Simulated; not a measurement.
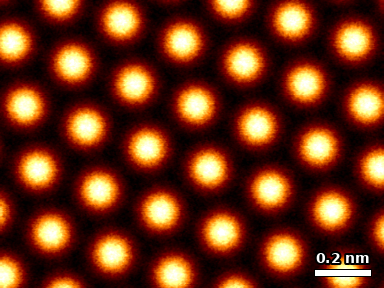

iDPC-like image of Pt (Fd-3m, No. 227) along [111]. Simulated as the projected potential of neutral atoms (B = 0.5 Å²) blurred by a 0.94 Å probe, the thin-sample limit of integrated differential phase contrast. Shot noise and a slight drift were added. Structure used: the geometry given to an electronic-structure calculation, possibly off equilibrium; the starting structure was generated, so it need not be a known form of this composition.

Q: Describe what the image shows.

A: The columns repeat on a hexagonal net with a repeat of 2.36 Å (plane group p6mm). All columns are alike (Pt). The shortest distance between visible columns is 2.36 Å in projection. Along the beam the structure repeats every 10.00 Å (by the cell; the image doesn't show it).

A run of the calculation behind this (2 atoms in its input) took 10 s of wall time on 2 threads of Arm Neoverse V1, with a peak memory of 0.43 GiB. The host was shared, and the program was a development build.
